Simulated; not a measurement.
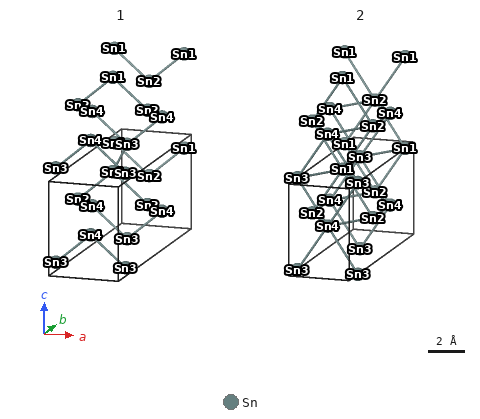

Two geometries of a crystal of Sn (built on the black phosphorus_64 type) (coarse preliminary run), drawn at one scale. One is the start of a relaxation, the other its converged end. A ball-and-stick model of the conventional cell (2 times the calculation's cell), repeated 1 × 1 × 2 with one cell outlined, seen slightly off an axis. Lengths and directions refer to the drawn axes.

The calculation used DFT r2SCAN, scalar-relativistic, plane waves, PAW. Set-up: plane-wave cutoff 500 eV; k-point mesh 4 × 4 × 4; occupations gaussian; smearing width 0.1 eV; no spin polarisation; cell and atoms relaxed; force threshold 0.04 eV/Å; at most 70 steps.

Question: Which of the two is the end point?

Answer: Structure 2 is the relaxed one. Case: black phosphorus type (Cmce, No. 64). After 9 accepted moves (11 points after the start) the energy has fallen by 477 meV per atom. Largest force component: 1.1 eV/Å at the start, 0.033 eV/Å at the end. Pressure: 4.54 GPa at the start and −0.20 GPa at the end. The line search rejected the trial step at point 8 of the run, counted from 0. At 1 point the geometry stayed and the basis and grid were re-selected for the new cell (energy shift of 0.1 meV per atom at most each time). The largest moves relative to the cell, 0.64 Å, are those of Sn1, Sn2, Sn3 and Sn4. Sn3 goes roughly along [0 1 −2]. The drawn cell changes as follows: a 4.134 → 3.591 Å (−13.1 %), b 13.114 → 11.644 Å (−11.2 %), c 5.470 → 5.326 Å (−2.6 %); the volume changes by −24.9 %. Among the contacts that change: Sn1–Sn3 4.597 → 3.237 Å, Sn1–Sn2 4.256 → 3.212 Å, Sn1–Sn2 (another image) 2.709 → 3.211 Å, Sn1–Sn3 (another image) 2.752 → 3.129 Å. New near contacts form: Sn1–Sn2 (4.26 → 3.21 Å), Sn1–Sn3 (4.60 → 3.24 Å), Sn2–Sn4 (4.60 → 3.24 Å), Sn3–Sn4 (4.26 → 3.21 Å). Among the angles between lasting bonds that change: Sn2–Sn1–Sn2 99.5° → 68.0°, Sn2–Sn1–Sn3 103.4° → 90.0°. The space group (tolerance 0.01 Å) goes from Cmce (No. 64) to Fmmm (No. 69).

Run time: the r2SCAN cell relaxation behind this (4 atoms in its input) took 4.2 min of wall time on one thread (processor not recorded). The program was a development build.
